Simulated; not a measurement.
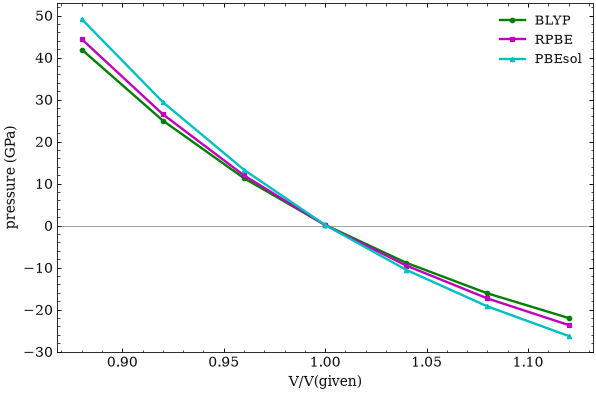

The picture above shows the pressure against V/V(given), with one curve for each functional, for W (space group P6/mmm).

Calculation: plane-wave DFT, scalar-relativistic PAW made under PBE with cores redone for the functional, no dispersion; the given relaxed cell is scaled uniformly, energy at zero smearing counts from the unscaled cell, pressure at the given Fermi-Dirac smearing is positive in compression. All runs: no spin polarisation.

wave cutoff 420 eV; smearing width 0.1 eV.

Settings that differ: BLYP: k mesh 9×9×13; RPBE: k mesh 9×9×13; PBEsol: k mesh 9×9×14; V(given) differs: BLYP 17.15 Å³/atom, RPBE 16.77 Å³/atom, PBEsol 16.07 Å³/atom.

### Order the curves by fitted bulk modulus, smallest first.

BLYP 249, RPBE 266, PBEsol 296 GPa.

### For BLYP: read off the course of the pressure.

It falls from 41.89 GPa at V/V(given) 0.88 to −21.99 GPa at 1.12, and changes sign near 1.00.

### For RPBE: read off the course of the pressure.

It falls from 44.37 GPa at V/V(given) 0.88 to −23.66 GPa at 1.12, and changes sign near 1.00.

### For PBEsol: how does the pressure vary with V/V(given)?

It falls from 49.13 GPa at V/V(given) 0.88 to −26.27 GPa at 1.12, and changes sign near 1.00.

Timing: 21 timed runs behind this (inputs of 3 atoms) took 2 to 8.9 s of wall time each (median 3.3 s), on 2 threads of AMD EPYC 7R43 (Zen 3) or Intel Xeon Platinum 8488C (Sapphire Rapids). The hosts were shared, and the program was a development build.
